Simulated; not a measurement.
Input file:

```
crystal:
  lattice:
    - [2.7730180192, 0.0, 0.0]
    - [0.0, 2.7730180192, 0.0]
    - [0.0, 0.0, 2.7730180192]
  atoms:
    - { symbol: Ir, position: [0.0, 0.0, 0.0] }
    - { symbol: O, position: [0.5, 0.5, 0.5] }
basis:
  ecutwfc: 420
kpoints:
  mp_grid: { grid: [16, 16, 16] }
hamiltonian:
  xc: pbesol
scf:
  occupations: { method: gaussian, width: 0.1 }
output:
  forces: true
  stress: true
  eigenvalues: true
  write_density: true
  write_potential: true
  elf: true
  volumetric_format: npy
relax:
  adjacent_minimum: "off"
  f_tol: 0.01
  max_steps: 80
  cell: { stress_tol: 0.05 }
```

Launched as:

```sh
dft run input.yaml --threads 1 --pin off --max-ram 2560MiB --backend cpu --events-out ev --progress --plain --runs-dir out
```

Below, planes, directions and counts refer to the conventional cell (a = 2.77 Å, b = 2.77 Å, c = 2.77 Å, α = 90.00°, β = 90.00°, γ = 90.00°).

Space group Pm-3m; started from the CsCl (B2) prototype, which need not be the ambient phase; computed without spin polarisation.

Level of theory: DFT PBEsol, scalar-relativistic, plane waves, PAW.

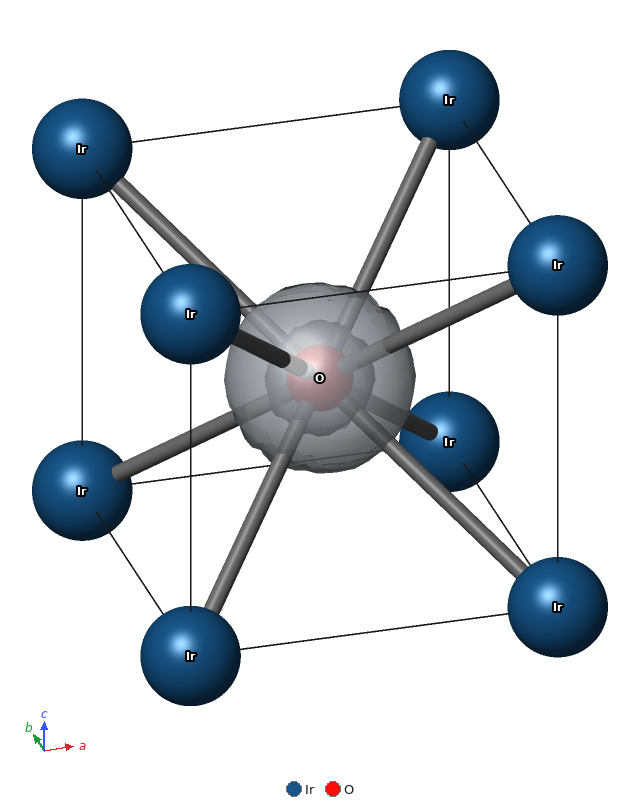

IrO. Isosurface of the electron localisation function at 0.75 (grey), seen at an oblique angle. Core shells and regions of very low density are left out. Sticks mark near contacts.

Core electrons are frozen (PAW), and the valence fields are smoothed inside the atomic spheres.

Question: Where are the electrons localised?

Answer: The ELF exceeds this value in one region wrapped around O (its valence shell), counted in one cell of 2 atoms. Any copies at cell faces, edges or corners count once. Along the contacts the grid gives the following. Ir–O (2.40 Å): the ELF is about 0.20 at the midpoint; no shared electron pair shows on this line.

Question: Does the calculation make it a metal, or give it a gap?

Answer: It has no gap at the Fermi level in this calculation; for some compounds with open d or f shells that is a failure of the functional, or of the magnetic order tried, and not a property.

Time and hardware: a run of the PBEsol cell relaxation behind this (2 atoms in its input) took 14 s of wall time on one thread of Intel Xeon Platinum 8259CL (Skylake/Cascade Lake), with a peak memory of 0.41 GiB. The host was shared with other jobs. The program was a development build.
